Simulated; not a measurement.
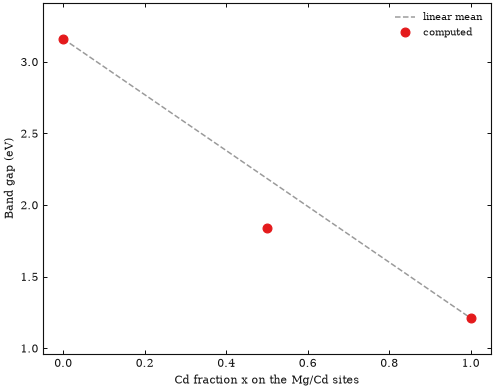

Band gap against composition for ordered alloys between MgTe (x = 0) and CdTe (x = 1) on the wurtzite lattice, each cell relaxed with r2SCAN. Gaps are the smallest over the k points computed, and direct or indirect in the zone of each ordered cell. Method: r2SCAN, built-in PAW set, no spin polarisation, no spin-orbit coupling.

Question: How large is the bowing?

Answer: With b = (linear mean − gap)/[x(1 − x)], the cells give 1.4 eV for MgCdTe2 (P3m1).

```csv
cell,x,atoms,space group,volume (Å³/atom),gap (eV),kind
MgTe,0.00,4,P6_3mc,33.82,3.16,direct
MgCdTe2,0.50,4,P3m1,34.55,1.84,direct
CdTe,1.00,4,P6_3mc,35.32,1.21,direct
```

The end compounds differ by 1.5 % in lattice parameter (cube root of the volume). Small ordered cells aren't random alloys; their gaps depend on the ordering. Spin-orbit coupling is left out, which matters for Te. The PAW data sets were made with another functional. LDA, GGA and most meta-GGA functionals understate gaps. MgCdTe2: the cell was built by a generator and needn't be a form met in nature. The usual form of CdTe is zincblende.

Cost: 3 timed runs behind this (r2SCAN single point; inputs of 4 atoms) needed 6.8 to 27 s of wall time each, on 2 to 4 threads of various Arm Neoverse and Intel Xeon processors. The hosts were shared, and the program was a development build.
